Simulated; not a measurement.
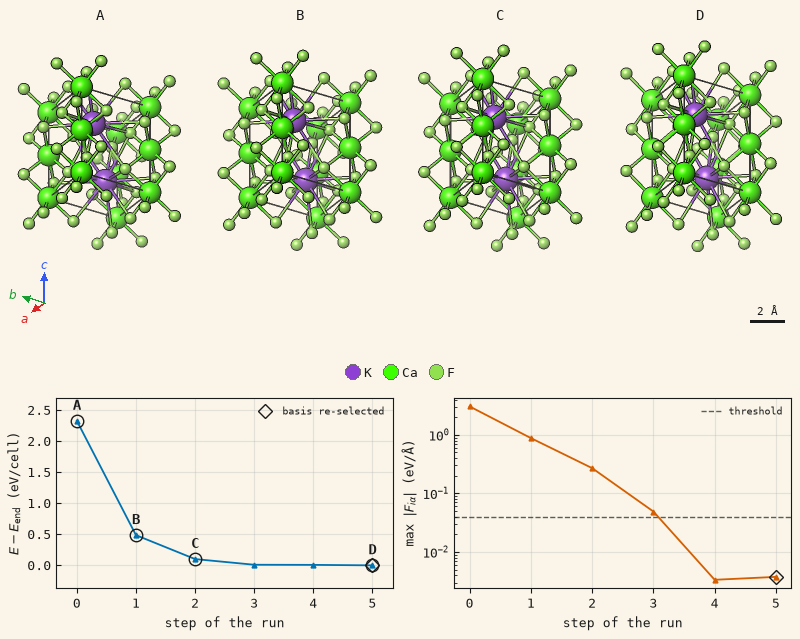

Frames of a relaxation of crystalline KCaF₃ (built on the hexagonal perovskite (2H)_194 type) (coarse preliminary run), marked on the history of the run. Style: ball-and-stick. Shown: the cell of the calculation, from a free direction.

Case: hexagonal perovskite (2H) type (P6_3/mmc, No. 194).

Method: DFT r2SCAN, scalar-relativistic, plane waves, PAW. (plane-wave cutoff 500 eV; k-point mesh 3 × 3 × 4; occupations gaussian; smearing width 0.1 eV; no spin polarisation; cell and atoms relaxed; force threshold 0.04 eV/Å; at most 70 steps)

### What happens along the run?

After 4 accepted moves (5 points after the start) the energy has fallen by 2.327 eV per cell of the calculation. The largest force component goes from 3.1 to 0.0037 eV/Å. The pressure goes from 15.01 to 0.10 GPa. The SCF was repeated once at an unchanged geometry on a basis and grid sized afresh for the cell, which shifted the energy by 7.7 meV per cell of the calculation at most. The largest moves relative to the cell, 0.13 Å, are those of F atoms. Ca and K stay in place. The drawn cell changes as follows: a = b 6.182 → 5.952 Å (−3.7 %), c 5.282 → 6.031 Å (+14.2 %); the volume changes by +5.8 %. Among the contacts that change: Ca–Ca 2.641 → 3.015 Å, F–K 3.316 → 3.510 Å, Ca–F 2.046 → 2.227 Å, F–K 3.099 → 2.977 Å. Among the angles between lasting bonds that change: F–K–F 68.2° → 63.0°, F–K–F 171.8° → 177.0°, K–F–K 171.8° → 177.0°. The space group stays P6_3/mmc (No. 194). Energy changes below include the shifts from bases selected anew. From step 0 to 1: F atoms move most (0.10 Å), volume +2.5 %, energy −1.841 eV per cell of the calculation. From step 1 to 2: F atoms move most (0.02 Å), volume +3.2 %, energy −0.385 eV per cell of the calculation. From step 2 to 5: F atoms move most (0.02 Å), energy −0.101 eV per cell of the calculation.

| step | E − E(0), meV/atom | largest force component, eV/Å | pressure, GPa | volume, Å³/atom | note |
| --- | --- | --- | --- | --- | --- |
| 0 | 0.00 | 3.0600 | 15.01 | 17.482 |  |
| 1 | -184.09 | 0.8806 | 5.06 | 17.927 |  |
| 2 | -222.63 | 0.2700 | 1.56 | 18.507 |  |
| 3 | -231.76 | 0.0490 | 0.14 | 18.601 |  |
| 4 | -231.96 | 0.0033 | 0.01 | 18.503 |  |
| 5 | -232.73 | 0.0037 | 0.10 | 18.503 | same geometry, new basis |

Time and hardware: the r2SCAN cell relaxation behind this (10 atoms in its input) took 92 s of wall time on one thread of Arm Neoverse V1, with a peak memory of 0.79 GiB. Launch command: `dft run input.yaml --threads 1 --pin off --max-ram 2560MiB --backend cpu --events-out ev --progress --plain --runs-dir out`. The host was shared with other jobs. The program was a development build.
